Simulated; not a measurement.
**Single-point calculation, with input and output: CaF2**

CaF2 (Fm-3m, 3 atoms in the cell), computed with DFT r2SCAN, scalar-relativistic, plane waves, PAW, no spin polarisation.

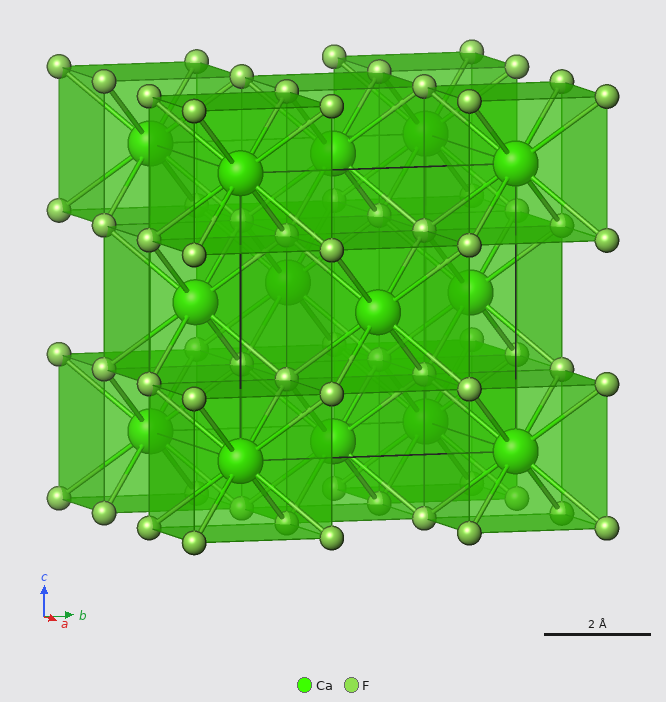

**Figure 1.** The structure as given in the input (polyhedral view of the cell 4 times as large as that of the calculation, set on its symmetry axes, seen slightly off an axis; polyhedra are completed across the faces of the cell).

Summary

- outcome: converged
- space group (tolerance 0.01 Å): Fm-3m (225)
- electrons treated: 24
- free energy: −3448.1040 eV
- Fermi energy: 6.412 eV
- gap on the k-point mesh: 7.81 eV
- pressure: −3.11 GPa
- largest force (length of the vector): under 0.001 eV/Å
- hardware: 4 threads of Intel Xeon @ 2.50GHz (Skylake/Cascade Lake), 189 GiB of memory available, shared host
- wall time: 2.3 s (CPU time 6.1 s)
- peak memory: 0.45 GiB

Input
```yaml
crystal:
  lattice:
    - [0.0, 2.7541570767, 2.7541570767]
    - [2.7541570767, 0.0, 2.7541570767]
    - [2.7541570767, 2.7541570767, 0.0]
  atoms:
    - { symbol: Ca, position: [0.0, 0.0, 0.0] }
    - { symbol: F, position: [0.25, 0.25, 0.25] }
    - { symbol: F, position: [0.75, 0.75, 0.75] }
basis:
  ecutwfc: 500
  ecutrho_ratio: 4
kpoints:
  mp_grid: { grid: [8, 8, 8] }
hamiltonian:
  xc: r2scan
scf:
  occupations: { method: gaussian, width: 0.05 }
output:
  forces: true
  stress: true
  eigenvalues: true
```

Command:
```bash
dft run input.yaml --threads 4 --pin off --max-ram 7168MiB --backend cpu --events-out ev --progress --plain --runs-dir out
```

Output
```
Engine: dft, x86_64-unknown-linux-gnu
Pseudopotentials: kind: paw
Pseudopotential: Ca, paw, valence charge 10, recommended cutoff 500 eV (meta_gga), Ca.paw
Pseudopotential: F, paw, valence charge 7, recommended cutoff 500 eV (meta_gga), F.paw
Functional definition: r2SCAN
  parameter k0 = 0.174
  parameter k1 = 0.065
  parameter a1 = 4.9479
  exchange = r2scan_x(k0 = k0, k1 = k1, a1 = a1)
  correlation = r2scan_c
Crystal: 3 atoms, lattice volume = 41.783 Å³
Basis set: ecut = 500 eV, 1067 PW (Γ), exchange–correlation on 120×120×120 points (64 copies of the dense FFT grid, shifted against one another)
Bands: 16, of which v1, the nominal top of the filled ones, is band 12 counted from 1 (11 counted from 0)
Symmetry: 48 space group operations
Space group: Fm-3m (ITA 225), of the structure as read, at distance tolerance 3.5e-5 Å
k-points: 29 of 512
Non-local potential: Ca, projectors of the file, l = 0: 3, l = 1: 2, l = 2: 2
Non-local potential: F, projectors of the file, l = 0: 2, l = 1: 2, l = 2: 1
PAW form: soft (Blöchl's): semilocal exchange-correlation on the pseudo side does not see the compensation charge
PAW frozen core: Ca, regenerated for the run's functional (the file was generated under x = pbe(κ = 0.804, μ = 0.2195149727645171), c = pbe(β = 0.06672455060314922))
PAW frozen core: F, regenerated for the run's functional (the file was generated under x = pbe(κ = 0.804, μ = 0.2195149727645171), c = pbe(β = 0.06672455060314922))
PAW one-centre angular grid: Ca, 302 points (default); XC on 160 Gauss nodes
PAW one-centre angular grid: F, 302 points (default); XC on 160 Gauss nodes
Initial density: superposition of atomic densities (neutral atoms: chi_scale 0, normalization atom), corrected by the library's trained network
Initial wavefunctions: pseudopotential atomic-orbital guess
Functional: x = r2scan, c = r2scan; τ floored in thin density (d = 2e-4 eV/Å³)
SCF iter   1: F=—  HF=-3448.035975 eV  |F-HF|=—  |Δ(HF+E_count)|=         —  Δρ=9.91e-3  dr2=3.97e-2  dr2_τ=6.66e-2  ethr=1.77e-3  ⟨swp⟩=6.6  Hψ=2844  notcnv=0
preconditioner: auto → none  [insulator: Δε(μ)=8.091 eV  Ē_g=19.646 eV  σ=0.050 eV  W_gap=1.00  n_scr=14 (ndim 8)  ℏωp=26.9 eV  f_vac=0.117  D(μ)=0.00/eV (n_scr^D=0)  ε∞_Penn≈2.9]
SCF iter   2: F=—  HF=-3448.105383 eV  |F-HF|=—  |Δ(HF+E_count)|=   6.94e-2  Δρ=6.28e-3  dr2=5.40e-3  dr2_τ=1.54e-3  ethr=1.66e-4  ⟨swp⟩=2.6  Hψ=1161  notcnv=0
SCF iter   3: F=—  HF=-3448.104097 eV  |F-HF|=—  |Δ(HF+E_count)|=   1.29e-3  Δρ=1.78e-3  dr2=5.10e-4  dr2_τ=1.08e-4  ethr=2.25e-5  ⟨swp⟩=2.0  Hψ=842  notcnv=0
SCF iter   4: F=—  HF=-3448.104039 eV  |F-HF|=—  |Δ(HF+E_count)|=   5.78e-5  Δρ=3.85e-4  dr2=1.70e-5  dr2_τ=6.95e-6  ethr=2.12e-6  ⟨swp⟩=2.0  Hψ=659  notcnv=0
SCF iter   5: F=—  HF=-3448.104043 eV  |F-HF|=—  |Δ(HF+E_count)|=   3.55e-6  Δρ=3.55e-5  dr2=1.36e-7  dr2_τ=4.71e-8  ethr=7.10e-8  ⟨swp⟩=2.0  Hψ=713  notcnv=0
SCF iter   6: F=-3448.104043 eV  HF=-3448.104043 eV  |F-HF|=1.10e-9  |Δ(HF+E_count)|=   1.36e-7  Δρ=3.54e-6  dr2=2.03e-9  dr2_τ=3.97e-10  ethr=4.17e-10  ⟨swp⟩=5.0  Hψ=2075  notcnv=0
SCF 1 converged in 6 iterations: F = -3448.104043 eV  dr2 = 2.03e-9
  greatest PAW one-centre occupation: 0.995 electrons in one spin orbital (limit 2), on the Ca atom at site 0 (counted from 0), in its partial waves of l = 0
```

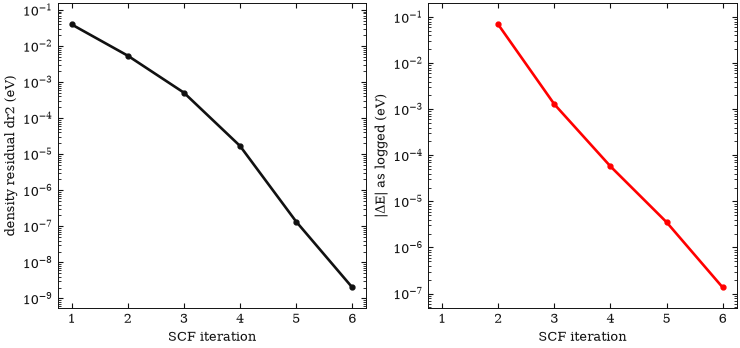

**Figure 2.** Convergence of the self-consistent field: density residual dr2 and size of the energy change against the SCF iteration. The residual falls at every step.

```
SCF converged after 6 iterations
Free energy (F): -3448.104043 eV
Harris-Foulkes:  -3448.104043 eV  (|F-HF|=1.10e-9)
Internal energy: -3448.104043 eV  (E = F + TS)
E sigma→0 (E₀):  -3448.104043 eV
Fermi energy:    6.411766 eV
--- Per-component energies (eV) ---
  E_band       = -215.512388
  E_kinetic    = 695.713709
  E_local      = -1811.000539  (includes V_loc(G=0)·N_el)
  E_nonlocal   = 208.220782
  E_hartree    = 645.801070
  E_xc         = -297.145080
  E_vxc        = -429.119200  (∫ρ·V_xc dr)
  E_paw        = -1269.756120  (= ΣΔE_a)
  E_vpaw       = -199.939532  (= ΣTr[D̂ρ^β])
  E_aug_tail   = 0.002326  (compensation charges beyond the density's cutoff)
  E_vtau       = 29.008715  (kinetic-family band-sum trace: ∫τ·v_τ [+ j·A + Jᵃ·Aᵃ] dr)
  E_ewald      = -1619.656743
  E_core_change = -0.283448  (= ΣΔE_core)
  E_smearing   = -0.000000  (= −TS)
  E_closure    = 0.000000  (closes the sum)
  Σ components = -3448.104043   (vs F -3448.104043, Δ=0.00e0)
--- Forces (eV/Å), atoms counted from 1 ---
  atom   1  Ca    -0.00000000     0.00000000     0.00000000
  atom   2  F      0.00000000    -0.00000000     0.00000000
  atom   3  F      0.00000000    -0.00000000    -0.00000000
  max |Σ_I F_I| component: 1.16e-17 eV/Å
--- Stress (GPa, compression-positive) ---
       -3.114629       0.000000       0.000000
       -0.000000      -3.114629      -0.000000
        0.000000      -0.000000      -3.114629
  P = ⅓ Tr σ = -3.1146 GPa (-31.146 kbar)
--- Band table (eV; the first three rows and the last of 29) ---
  k-point 0: bands = ["-34.8673", "-18.4928", "-17.7831", "-14.9266", "-14.9266", "-14.9266", "0.4913", "0.4913", "0.4913", "2.2536", "2.2536", "2.2536", "10.3153", "12.3972", "12.3972", "14.4682"]
  k-point 1: bands = ["-34.8631", "-18.5179", "-17.8180", "-14.9321", "-14.9321", "-14.8754", "0.5580", "0.5580", "0.6087", "2.0850", "2.1860", "2.1860", "10.7049", "12.4230", "12.4230", "14.3228"]
  k-point 2: bands = ["-34.8530", "-18.5554", "-17.9298", "-14.9452", "-14.9452", "-14.7451", "0.7343", "0.7343", "0.8865", "1.7273", "2.0115", "2.0115", "11.6022", "12.4857", "12.4857", "14.0778"]
  k-point 28: bands = ["-34.8290", "-18.4197", "-18.4197", "-15.0204", "-14.6744", "-14.6744", "0.3323", "0.4357", "1.4947", "1.4947", "2.2533", "2.4184", "11.5082", "12.9347", "13.2091", "13.2091"]
```
